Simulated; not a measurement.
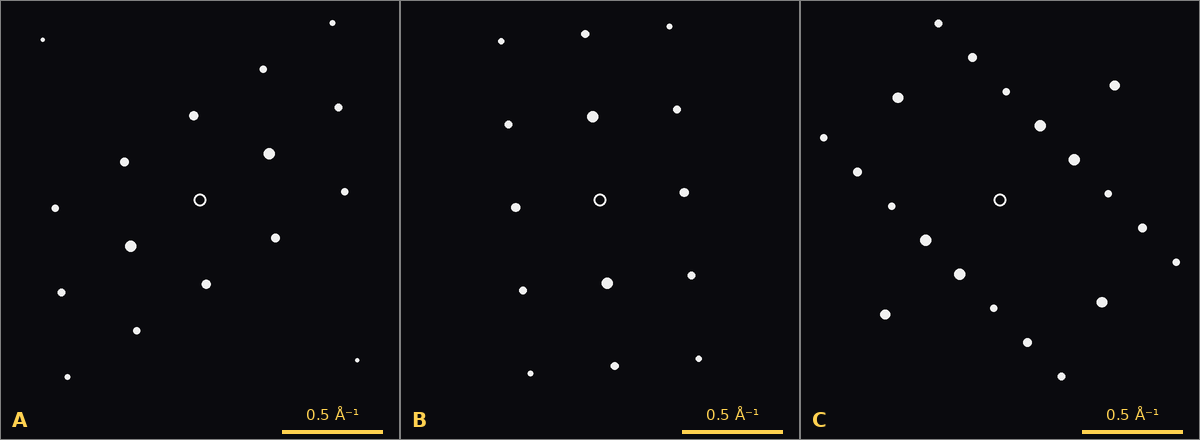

Kinematic zone-axis patterns, calculated for 120 keV electrons with B = 0.5 Å².

All three come from Ag, space group P6/mmm (No. 191), a = 4.80 Å, c = 2.88 Å (hexagonal axes). Structure: the input geometry of an electronic-structure calculation (not necessarily at equilibrium); the starting structure was generated, so it need not be a known form of this composition.

Assign the zone axes [101], [211], [212] to A, B and C.

Answer. A is [211]: centred rectangular net of -1 2 0 at d = 2.40 Å and -1 1 1 at d = 2.37 Å, at 60.5°. B is [212]: rectangular net of -1 2 0 at d = 2.40 Å and -1 0 1 at d = 2.37 Å, at 90.0°. C is [101]: centred rectangular net of 0 1 0 (itself too weak to see) at d = 4.16 Å and 1 0 -1 at d = 2.37 Å, at 73.5°.

Cost: the run behind this (3 atoms in its input) took 6.9 s on 2 threads of Arm Neoverse N1. The host was shared, and the program was a development build.
